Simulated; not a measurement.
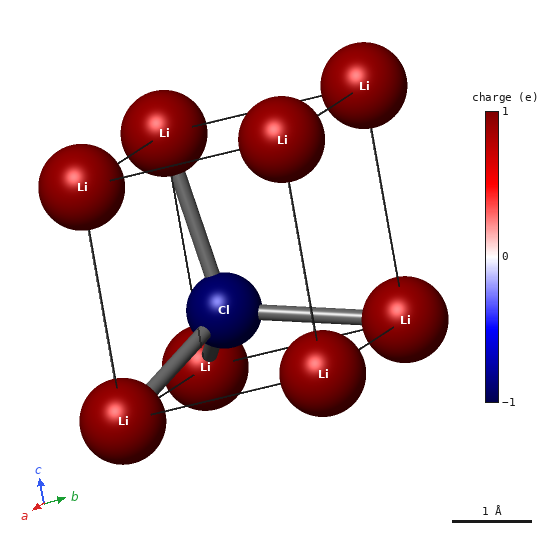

Drawn in the ball-and-stick manner and seen slightly off an axis. One simulation cell is framed, with atoms on its boundary repeated. The atoms of this LiCl cell are coloured by their Bader charge.

Computed with DFT r2SCAN, scalar-relativistic, plane waves, PAW. Settings: wavefunction cutoff 500 eV, an 8×8×8 k-point grid, Gaussian smearing of 0.02 eV, no spin polarisation.

### What charges do the elements carry?

Most positive: Li; most negative: Cl. Charges: about Li +0.9 e; Cl -0.9 e.

The model was built from a structure type filled with these elements by a generator (whether the compound takes this form wasn't checked). Earlier steps of the study may have refined or changed the cell and positions. It was run through an electronic-structure code as a DFT input.

The r2SCAN single point behind this (2 atoms in its input) needed 19 s of wall time on one thread of Arm Neoverse V1, with a peak memory of 0.39 GiB. The host was shared, and the program was a development build.
